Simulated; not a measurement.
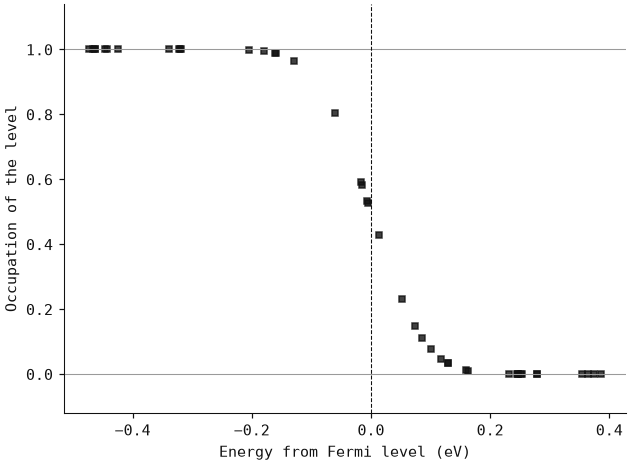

Occupations of the one-electron levels of the k mesh against their energy, from a run on Al, space group Im-3m, 1 atom in the cell, with the program.

**Which smearing scheme was used (Fermi-Dirac, Gaussian, Methfessel-Paxton or cold), and about what width?**

Gaussian smearing with a width of 0.1 eV. The occupations stay between 0 and 1 and die off fast, as an error function; the slope at the Fermi level is 1/(√π × width).

Cost: the run behind this took 1 s of wall time on one thread of Arm Neoverse V2. The host was shared, so the time is rough. The program was a development build.
